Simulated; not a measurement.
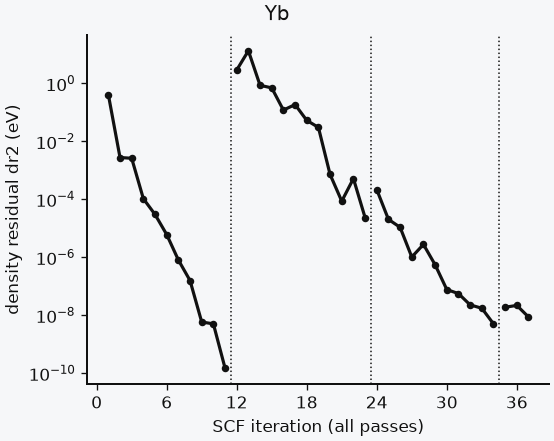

Figure. SCF iterations of a calculation: density residual dr2. Yb (P6_3/mmc, 4 atoms in the cell); DFT HSE06, scalar-relativistic, plane waves, PAW; cutoff 600 eV, 6×6×2 k-mesh, Gaussian smearing of 0.05 eV. The run starts with a semilocal functional; after that each stretch between dotted lines is one SCF of the hybrid functional between two exact rebuilds of the exchange operator by the outer loop. The starting density is a sum of atomic densities corrected by a trained network. The program stopped pass 2 early, since the exchange operator was about to change.

The run converged; it took 37 iterations in all. There are 4 passes, of 11, 12, 11 and 3 iterations. In pass 2, the residual falls unevenly and jumps up by a factor of two or more twice on the way down. Each pass of the outer loop starts from a smaller residual than the one before, as the exchange operator settles. The residual starts near 0.4 and ends near 9 × 10⁻⁹ eV.

Timing: the HSE06 single point behind this (4 atoms in its input) needed 1.8 min of wall time on 4 threads (processor not recorded). The program was a development build.
